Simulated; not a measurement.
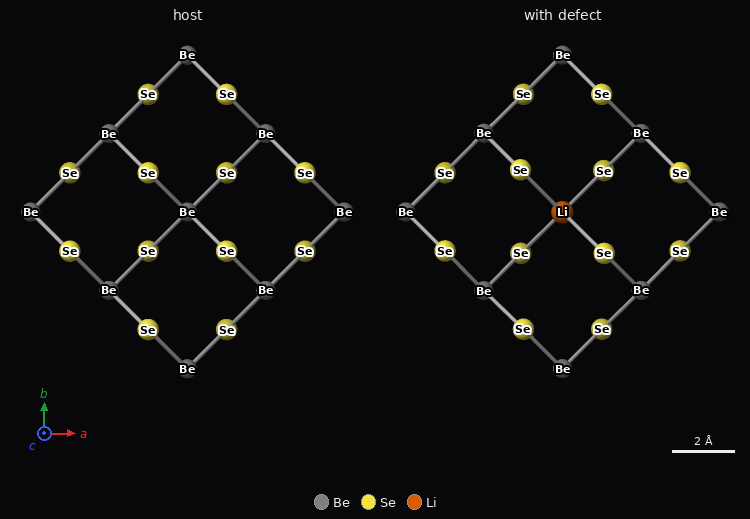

Left: perfect BeSe. Right: the same region with one point defect, after relaxing the atoms in a supercell of 64 sites. Style: ball-and-stick. Shown: the atoms within 5.4 Å of one point, in a slice 5.0 Å thick across the line of sight, along the c axis.

The calculation used DFT, PBEsol, PAW, plane waves. Settings: plane-wave cutoff 420 eV; k-point mesh 1 × 1 × 1; mesh shifted by (0.25, 0.25, 0.25); collinear spin. Fermi-Dirac smearing of 0.01 eV. The axes drawn are those of the host's conventional cell.

> What kind of defect was made?

A beryllium atom is replaced by lithium.

The charge state of the cell is 0.

> What does the relaxation do around it?

In the host the Be atom has 4 Se at 2.22 Å; the Li atom ends with 4 Se at 2.35 to 2.38 Å. Of the host's atoms, a selenium atom moves furthest from its site, by 0.17 Å. The cell's net moment is 0.97 μB.

Time and hardware: the PBEsol relaxation behind this (64 atoms in its input) took 4.8 s on one NVIDIA GB200 GPU, with 8 threads of Arm Neoverse V2. The machine was shared, so the time is rough. The program was a development build.
